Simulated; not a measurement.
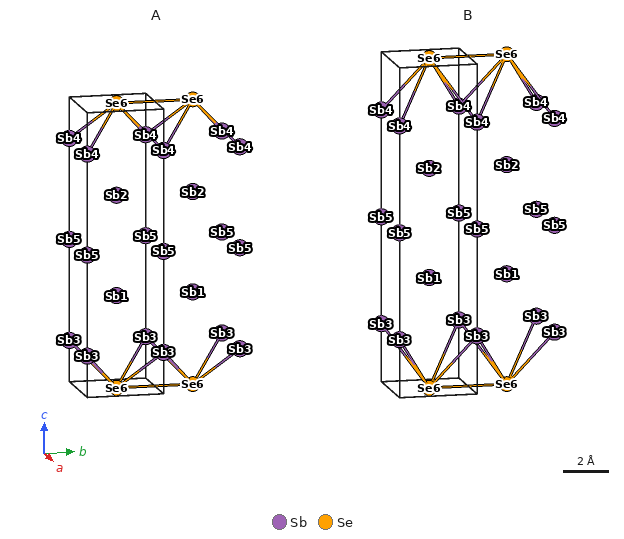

Two geometries of solid Sb$_{5}$Se (a generated structure, set up in P4/mmm) (coarse preliminary run), drawn at one scale. One is the start of a relaxation, the other its converged end. Style: ball-and-stick. Shown: the cell of the calculation, repeated 1 × 2 × 1 with one cell outlined, slightly off an axis.

All numbers below come from DFT PBE, scalar-relativistic, plane waves, PAW. Settings: plane-wave cutoff 420 eV; k-point mesh 6 × 6 × 1; occupations gaussian; smearing width 0.1 eV; no spin polarisation; cell and atoms relaxed; force threshold 0.04 eV/Å; at most 70 steps.

Question: Which geometry has the lower energy?

Answer: Structure A is the relaxed one. The largest moves relative to the cell, 0.40 Å, are those of Sb3 and Sb4. Sb4 goes along +c. Se stays in place. Cell: a = b 3.551 → 3.495 Å (−1.6 %), c 15.041 → 12.981 Å (−13.7 %). Volume −16.4 %. Near-neighbour distances that change, for instance: Sb3–Se6 3.648 → 3.109 Å, Se6–Se6 3.551 → 3.495 Å. The space group stays P4/mmm (No. 123). The energy falls by 1.237 eV per cell of the calculation in 5 accepted moves (7 points after the start). The largest force component goes from 0.11 to 0.014 eV/Å. Pressure: −6.58 GPa at the start and 0.01 GPa at the end. The line search rejected the trial step at point 4 of the run, counted from 0. At 1 point the geometry stayed and the basis and grid were re-selected for the new cell (energy shift of 4.6 meV per cell of the calculation at most each time). Cost: 37 s on 1 thread of Intel(R) Xeon(R) Platinum 8488C (Sapphire Rapids), with other jobs on the host, peak memory 0.53 GiB.
